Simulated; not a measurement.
**SnO: a failed or faulty run and its cure**

System: SnO (Pm-3m, 2 atoms in the cell).
Method of run A: DFT, PBE, plane waves, PAW, no spin polarisation.

The structure was built on a prototype by a generator. The run did not end well. The geometry comes from this level: r2SCAN. Text and figures count atoms from 1; the logs count them from 0 in places.

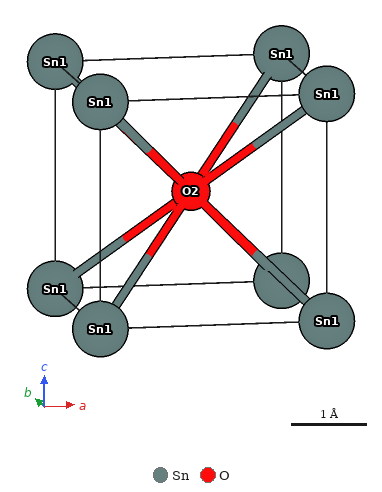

**Figure 1.** The structure as given in the input (ball-and-stick view of the cell of the calculation, seen slightly off an axis; atoms are numbered from 1 in the order of the input).

The input, run A:
```yaml
crystal:
  lattice:
    - [3.1034067823, 0.0, 0.0]
    - [0.0, 3.1034067823, 0.0]
    - [0.0, 0.0, 3.1034067823]
  atoms:
    - { symbol: Sn, position: [0.0, 0.0, 0.0] }
    - { symbol: O, position: [0.5, 0.5, 0.5] }
kpoints:
  mp_grid: { grid: [6, 6, 6] }
hamiltonian:
  xc: pbe
scf:
  occupations: { method: fixed }
  n_extra_bands: 4
  max_iter: 5
output:
  forces: true
  stress: true
  eigenvalues: true
```

Command:
```bash
dft run input.yaml --threads 4 --pin off --max-ram 3686MiB --backend cpu --events-out ev --progress --plain --runs-dir out
```

Hardware: 4 threads of an x86-64 CPU, shared host.

Output, shortened to warnings, some set-up lines, iterations and results (run A):
```
Error: did not converge after 5 iterations: dr2 = 4.14e-7 (threshold 1.00e-7), under the density mixer `msr1`, which `scf.mixing.algorithm: auto` chose by the deck's other keys (type `scf.mixing.algorithm: msr1` to keep it); at k-index 6, counted from 0 in this SCF's own list of k-points, the highest band that the last eigensolve's fill by count filled, 11.495937 eV, and the lowest that it left …
Basis set: ecut = 420 eV, 587 PW (Γ), exchange–correlation on 48×48×48 points (8 copies of the dense FFT grid, shifted against one another)
Symmetry: 48 space group operations
k-points: 20 of 216
Initial density: superposition of atomic densities (neutral atoms: chi_scale 0, normalization atom), corrected by the library's trained network
[...]
SCF iter   1: F=—  HF=-6590.153523 eV  |F-HF|=—  |Δ(HF+E_count)|=         —  Δρ=6.95e-3  dr2=1.74e-2  ethr=1.77e-3  ⟨swp⟩=4.2  Hψ=1260  notcnv=0  defer=28
SCF iter   2: F=—  HF=-6590.154938 eV  |F-HF|=—  |Δ(HF+E_count)|=   1.42e-3  Δρ=9.66e-3  dr2=2.62e-2  ethr=8.72e-5  ⟨swp⟩=2.0  Hψ=557  notcnv=0  defer=36
SCF iter   3: F=—  HF=-6590.149615 eV  |F-HF|=—  |Δ(HF+E_count)|=   5.32e-3  Δρ=7.95e-4  dr2=9.61e-5  ethr=8.72e-5  ⟨swp⟩=3.1  Hψ=1794  notcnv=0
SCF iter   4: F=—  HF=-6590.149676 eV  |F-HF|=—  |Δ(HF+E_count)|=   6.08e-5  Δρ=1.70e-4  dr2=6.27e-6  ethr=4.80e-7  ⟨swp⟩=3.2  Hψ=1252  notcnv=0
SCF iter   5: F=—  HF=-6590.149673 eV  |F-HF|=—  |Δ(HF+E_count)|=   3.47e-6  Δρ=4.19e-5  dr2=4.14e-7  ethr=3.14e-8  ⟨swp⟩=2.2  Hψ=1098  notcnv=0
[...]
```

**What should be changed in this input?**

Some settings of this run were drawn to be unusual or wrong. The run did not converge: “did not converge after 5 iterations: dr2 = 4.14e-7 (threshold 1.00e-7), under the density mixer `msr1`, which `scf.mixing.algorithm: auto` chose by the deck's other keys (type `scf.mixing.algorithm: msr1` to keep it) …” Its last values aren't those of a finished run. Likely cause: The residual was still falling when the limit of 5 iterations cut the run off.

A run of the same system that converges differs from this input as follows (lines with − go, lines with + come):
```diff
-  max_iter: 5
```

Output, shortened to warnings, some set-up lines, iterations and results (run B):
```
Basis set: ecut = 420 eV, 587 PW (Γ), exchange–correlation on 48×48×48 points (8 copies of the dense FFT grid, shifted against one another)
Symmetry: 48 space group operations
k-points: 20 of 216
Initial density: superposition of atomic densities (neutral atoms: chi_scale 0, normalization atom), corrected by the library's trained network
[...]
SCF iter   1: F=—  HF=-6590.153523 eV  |F-HF|=—  |Δ(HF+E_count)|=         —  Δρ=6.95e-3  dr2=1.74e-2  ethr=1.77e-3  ⟨swp⟩=4.2  Hψ=1260  notcnv=0  defer=28
SCF iter   2: F=—  HF=-6590.154938 eV  |F-HF|=—  |Δ(HF+E_count)|=   1.42e-3  Δρ=9.66e-3  dr2=2.62e-2  ethr=8.72e-5  ⟨swp⟩=2.0  Hψ=557  notcnv=0  defer=36
SCF iter   3: F=—  HF=-6590.149609 eV  |F-HF|=—  |Δ(HF+E_count)|=   5.33e-3  Δρ=7.94e-4  dr2=9.42e-5  ethr=8.72e-5  ⟨swp⟩=2.0  Hψ=380  notcnv=0  defer=32
SCF iter   4: F=—  HF=-6590.149676 eV  |F-HF|=—  |Δ(HF+E_count)|=   6.63e-5  Δρ=1.72e-4  dr2=6.64e-6  ethr=4.71e-7  ⟨swp⟩=2.2  Hψ=431  notcnv=0  defer=37
SCF iter   5: F=—  HF=-6590.149673 eV  |F-HF|=—  |Δ(HF+E_count)|=   2.98e-6  Δρ=4.28e-5  dr2=4.57e-7  ethr=3.32e-8  ⟨swp⟩=2.9  Hψ=475  notcnv=0  defer=36
SCF iter   6: F=-6590.149673 eV  HF=-6590.149673 eV  |F-HF|=6.45e-10  |Δ(HF+E_count)|=   2.42e-8  Δρ=3.98e-6  dr2=2.94e-9  ethr=5.00e-10  ⟨swp⟩=6.8  Hψ=1392  notcnv=0
SCF 1 converged in 6 iterations: F = -6590.149673 eV  dr2 = 2.94e-9
SCF converged after 6 iterations
Free energy (F): -6590.149673 eV
Harris-Foulkes:  -6590.149673 eV  (|F-HF|=6.45e-10)
Internal energy: -6590.149673 eV  (E = F + TS)
E sigma→0 (E₀):  -6590.149673 eV
Fermi energy:    11.496363 eV
--- Per-component energies (eV) ---
  E_band       = -44.957836
  E_kinetic    = 358.589000
  E_local      = -910.079133  (includes V_loc(G=0)·N_el)
  E_nonlocal   = 15.033919
  E_hartree    = 532.933156
  E_xc         = -457.811735
  E_vxc        = -191.603178  (∫ρ·V_xc dr)
  E_paw        = -4289.128339  (= ΣΔE_a)
  E_vpaw       = -382.768809  (= ΣTr[D̂ρ^β])
  E_aug_tail   = 0.002322  (compensation charges beyond the density's cutoff)
  E_ewald      = -1839.688863
  E_smearing   = -0.000000  (= −TS)
  E_closure    = 0.000000  (closes the sum)
  Σ components = -6590.149673   (vs F -6590.149673, Δ=0.00e0)
--- Forces (eV/Å), atoms counted from 1 ---
  atom   1  Sn    -0.00000000     0.00000000     0.00000000
  atom   2  O      0.00000000    -0.00000000    -0.00000000
  max |Σ_I F_I| component: 1.68e-29 eV/Å
--- Stress (GPa, compression-positive) ---
        3.260170       0.000000      -0.000000
        0.000000       3.260170       0.000000
        0.000000      -0.000000       3.260170
  P = ⅓ Tr σ = 3.2602 GPa (32.602 kbar)
```

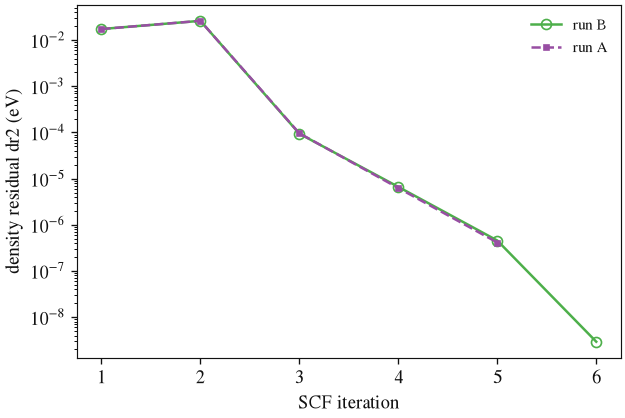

**Figure 2.** Convergence of the two runs: density residual dr2 against the SCF iteration. Run B takes 6 iterations in all, and run A stops after 5.

The two runs side by side:

| quantity | run A | run B |
| --- | --- | --- |
| outcome | not converged | converged |
| free energy per atom (eV) | – | −3295.0748 |
| gap on the mesh (eV) | – | 0.21 |
| pressure (GPa) | – | 3.26 |
| volume per atom (Å³) | – | 14.94 |
| largest force (eV/Å) | – | 0.000 |
| SCF iterations | – | 6 |
| irreducible k-points | – | 20 |
| plane waves at Γ | – | 587 |
| wall time (shared host) | 1.9 s | 2 s |
